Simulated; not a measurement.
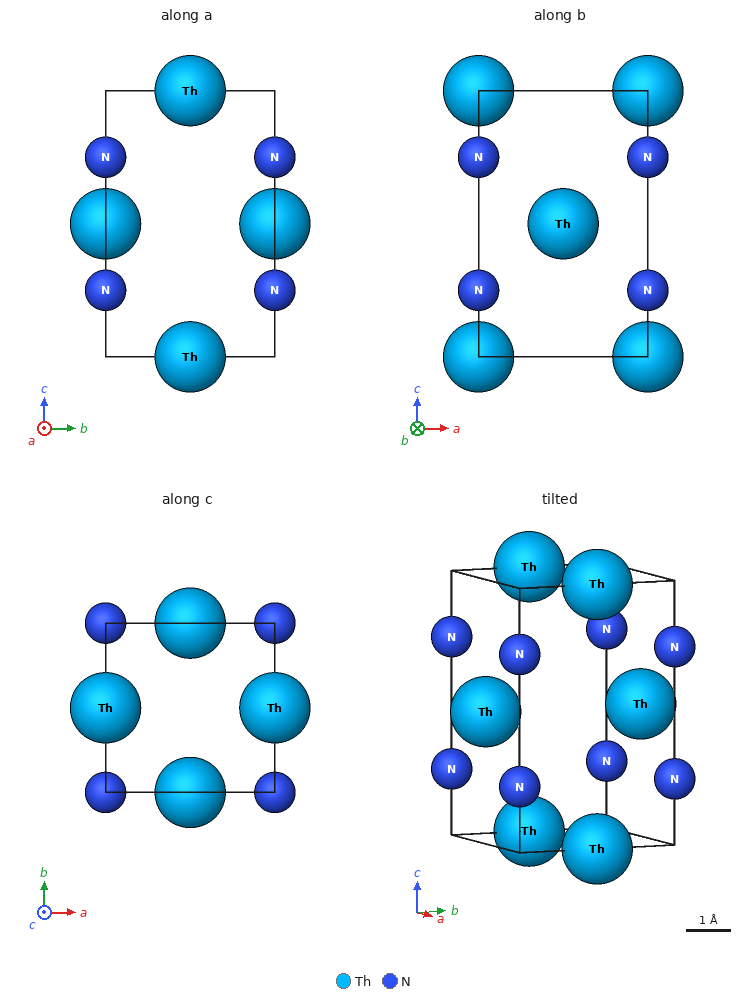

The crystal in a spheres-only representation, seen along the a axis, along the b axis, along the c axis and slightly off an axis. The frame is the conventional unit cell; atoms at its boundary are shown with their periodic copies.

Lattice parameters: a = 3.904 Å, b = 3.904 Å, c = 6.138 Å, α = 90.00°, β = 90.00°, γ = 90.00°. Put a along x and b in the xy plane.

Put the structure into a POSCAR file.

```
Th N
1.0
     3.904    0.000    0.000
     0.000    3.904    0.000
     0.000    0.000    6.138
Th N
2 2
Direct
  0.0000 0.5000 0.0000
  0.5000 0.0000 0.5000
  0.0000 0.0000 0.2500
  0.0000 0.0000 0.7500
```

The cell started as a structure type filled with these elements by a generator (whether the compound takes this form wasn't checked). It was relaxed with the program, DFT PBEsol, scalar-relativistic, plane waves, PAW under a constraint or pressure on the cell, so some stress remains.

At this level of theory the cell isn't at rest (stretched, at -13 GPa), so its distances can differ from those at equilibrium, the more so the softer the solid.

Timing: the PBEsol fixed-volume relaxation behind this (4 atoms in its input) took 7.7 s of wall time on 4 threads of Arm Neoverse N1, with a peak memory of 0.46 GiB. The host was shared, so the time is rough. The program was a development build.
